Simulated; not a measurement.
```
Ti Si
1.0
     2.64360    0.00000    0.00000
     0.00000    2.64360    0.00000
     0.00000    0.00000    8.15110
Ti Si
2 2
Direct
  0.00000 0.50000 0.64346
  0.50000 0.00000 0.35654
  0.00000 0.50000 0.12832
  0.50000 0.00000 0.87168
```

Space group P4/nmm; built by placing these elements on a known structure type; computed pressure about 9 GPa in this cell; the program warned that a starting moment wasn't kept; with non-collinear spins.

All numbers below come from DFT, PAW plane waves, PBE.

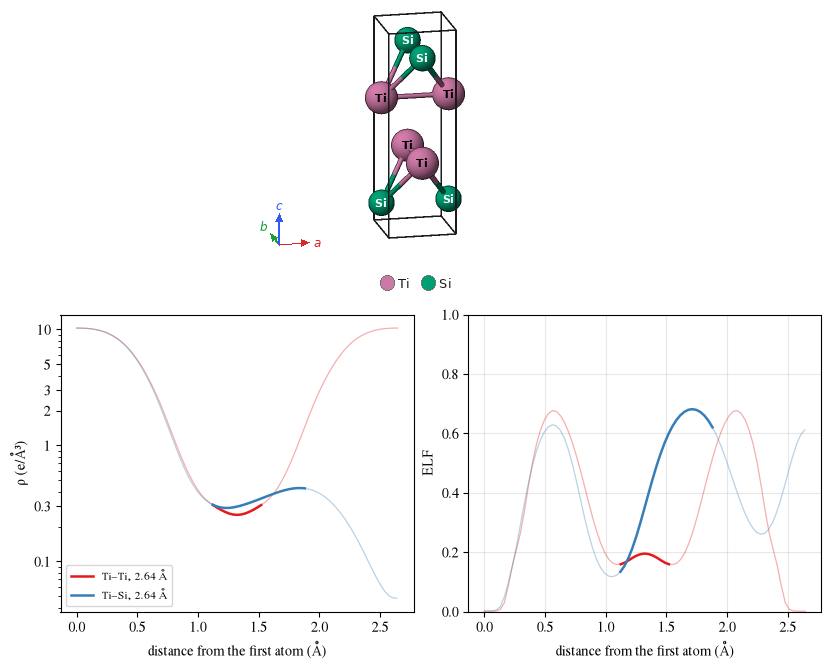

TiSi. Valence charge density (pseudo) and electron localisation function along straight lines between neighbouring atoms. Thin, pale parts lie inside the atomic spheres. The structure is drawn too.

In a PAW calculation such maps are meaningful between the atoms, not at the nuclei.

Compare the contacts.

Ti–Ti (2.64 Å): the density is about 0.25 e/Å³ at the midpoint; the ELF is about 0.20 at the midpoint (no localised pair shows between them).
Ti–Si (2.64 Å): the density is about 0.3 e/Å³ at the midpoint; the ELF peaks at about 0.70 in the valence shell of Si, 0.9 Å from its nucleus, and is about 0.35 at the midpoint.

The run behind this (4 atoms in its input) needed 4.3 min of wall time on 2 threads (processor not recorded). Command: `dft run input.yaml --threads 2 --pin off --max-ram 2560MiB --backend cpu --events-out ev --progress --plain --runs-dir out`. The program was a development build.
